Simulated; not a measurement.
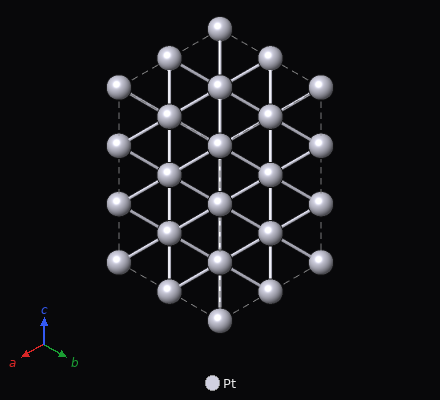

Pt (Im-3m, No. 229): the input geometry of a calculation; the starting structure was generated, so it need not be a known form of this composition.

```
Pt
1.0
     3.11131    0.00000    0.00000
     0.00000    3.11131    0.00000
     0.00000    0.00000    3.11131
Pt
2
Direct
  0.00000 0.00000 0.00000
  0.50000 0.50000 0.50000
```

**What will a dark-field STEM-like image along [111] show? The image is simulated as a sum over atoms of Z^1.7, blurred by a 1.30 Å probe (no channelling). The probe carries 25 % of its weight in a tail 2.5 times as wide. The display is stretched by a gamma of 0.8; percentages refer to the linear signal.**

The columns repeat on a hexagonal net with a repeat of 2.54 Å (plane group p6mm). All columns are alike (Pt). The shortest distance between visible columns is 2.54 Å in projection. Along the beam the structure repeats every 2.69 Å (by the cell; the image doesn't show it).

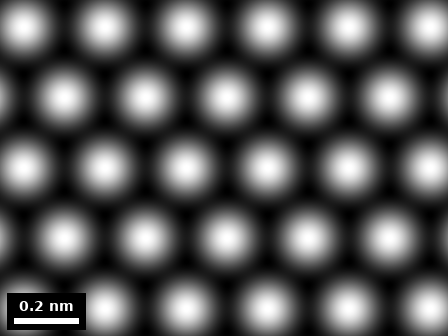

The simulated image.

Timing: the PBE single point behind this took 0.44 s on 4 threads (processor not recorded). The program was a development build.
